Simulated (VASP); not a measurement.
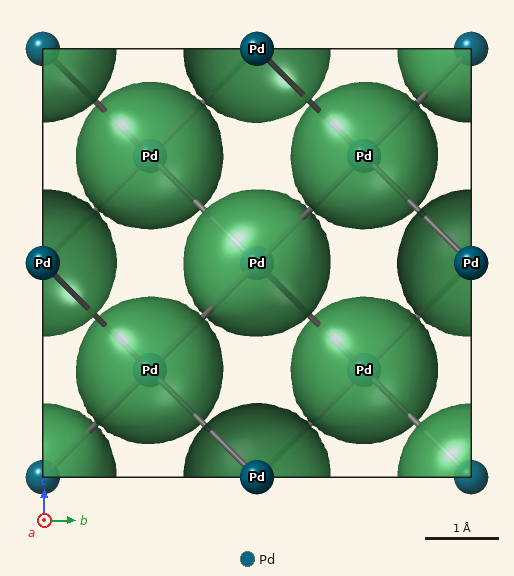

The picture shows: Pd. Isosurface of the valence pseudo-density at 0.5 e/Å³ (green), seen along the a axis. Sticks mark near contacts.

Space group Fd-3m; a generated structure, not necessarily the stable one; a base cell at its own volume; spin-polarised.

Computed with VASP 6.6.1, Kohn-Sham DFT of a periodic cell, BLYP, VASP PAW PBE potentials, recommended.

### Which contacts does the surface bridge?

At this value the density breaks into separate islands; it holds about 70 % of the electrons treated as valence. It bridges none of the near contacts. It is pinched off along the shortest Pd–Pd (2.57 Å) contacts. On the grid the lowest density along these lines, outside the cores, is 0.4 e/Å³ (Pd–Pd, 2.57 Å).

### Which magnetic arrangement did the calculation end in?

Parallel moments (a ferromagnetic arrangement) in this solution; site moments Pd: +0.4 μB (×8) in one cell of 8 atoms.

The BLYP single point behind this (2 atoms in its input) took 59 s on one MPI rank of Intel Xeon Platinum 8488C (Sapphire Rapids). The command was `mpirun -np 1 vasp_std > vasp.out`. The host was shared with other jobs, which can slow a run.
